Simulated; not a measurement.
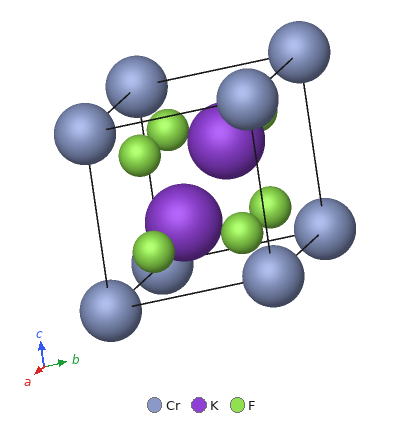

A spheres-only rendering, viewed slightly off an axis. The lines enclose the simulation cell; boundary atoms appear with their images.

```yaml
crystal:
  lattice:
    - [0.00000, 4.11841, 4.11841]
    - [4.11841, 0.00000, 4.11841]
    - [4.11841, 4.11841, 0.00000]
  atoms:
    - { symbol: Cr, position: [0.00000, 0.00000, 0.00000] }
    - { symbol: K, position: [0.25000, 0.25000, 0.25000] }
    - { symbol: K, position: [0.75000, 0.75000, 0.75000] }
    - { symbol: F, position: [0.77178, 0.22822, 0.22822] }
    - { symbol: F, position: [0.22822, 0.77178, 0.77178] }
    - { symbol: F, position: [0.22822, 0.77178, 0.22822] }
    - { symbol: F, position: [0.77178, 0.22822, 0.77178] }
    - { symbol: F, position: [0.22822, 0.22822, 0.77178] }
    - { symbol: F, position: [0.77178, 0.77178, 0.22822] }
```

Run with an electronic-structure code, DFT, PAW plane waves, PBE and these settings: a 420 eV plane-wave basis, a 5×5×5 mesh of k-points, Fermi-Dirac smearing of 0.1 eV, collinear spins. The state is ferromagnetic.

Predict the Bader charges.

Answer. K +0.90 e; Cr +2.15 e; F -0.66 e.

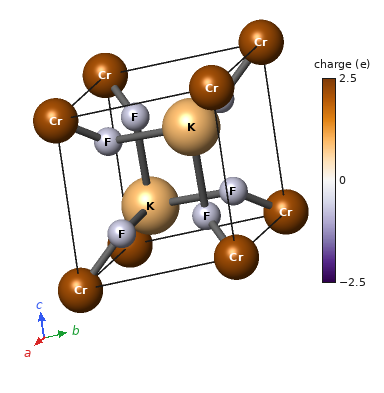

The atoms coloured by those charges.

About the cell: it is a generated cell, made by putting these elements into a known structure type (the compound may or may not exist in this form), and it is unrelaxed. The program was used for an electronic-structure calculation on it.

At this level of theory the cell isn't at rest (force components up to 0.8 eV/Å), so its distances can differ from those at equilibrium, the more so the softer the solid, and its magnetic state may change on relaxation.

Time and hardware: the run behind this (9 atoms in its input) took 40 s on 2 threads (processor not recorded). The program was a development build.
